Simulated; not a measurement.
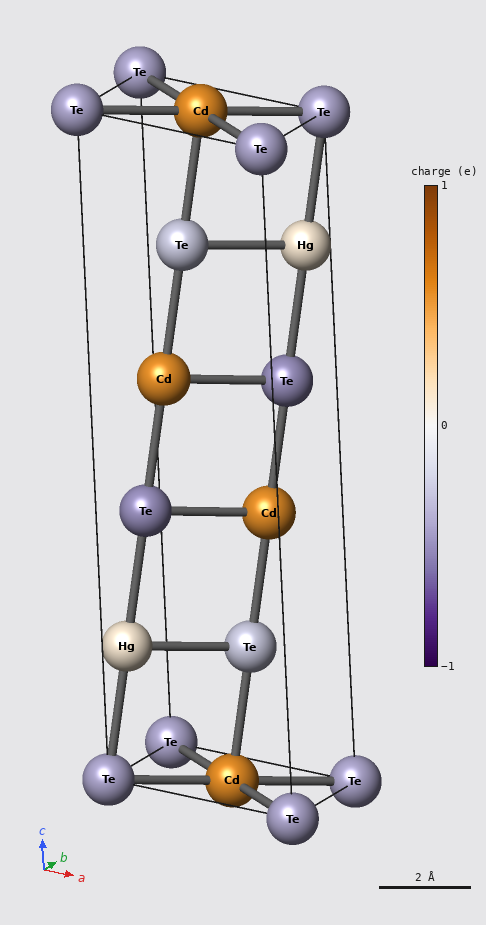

View slightly off an axis, drawn as a ball-and-stick model. Atoms at the boundary of the cell (the run's own, in a reduced setting) (the box) are drawn once for each face, edge or corner they touch. The atoms of this Cd₃Hg₂Te₅ cell are coloured by their Bader charge.

Run with an electronic-structure code, DFT PBE, scalar-relativistic, plane waves, PAW and these settings: 420 eV cutoff, k-points about 0.17 Å⁻¹ apart, Gaussian smearing of 0.1 eV, no spin polarisation.

Who donates electrons here and who accepts them?

Most positive: Cd; most negative: Te. Charges: about Cd +0.5 e; Hg +0.1 e; Te -0.5 to -0.2 e.

The cell started as a structure type filled with these elements by a generator (whether the compound takes this form wasn't checked). Earlier steps of the study, as a rule a relaxation of our own, may have changed the cell and positions, so they can lie some per cent off the listed ones. It went into a calculation with the program.

Time and hardware: the PBE single point behind this (10 atoms in its input) took 11 min of wall time on 4 threads of AMD EPYC (Zen 3), with a peak memory of 5.7 GiB. The host was shared, and the program was a development build.
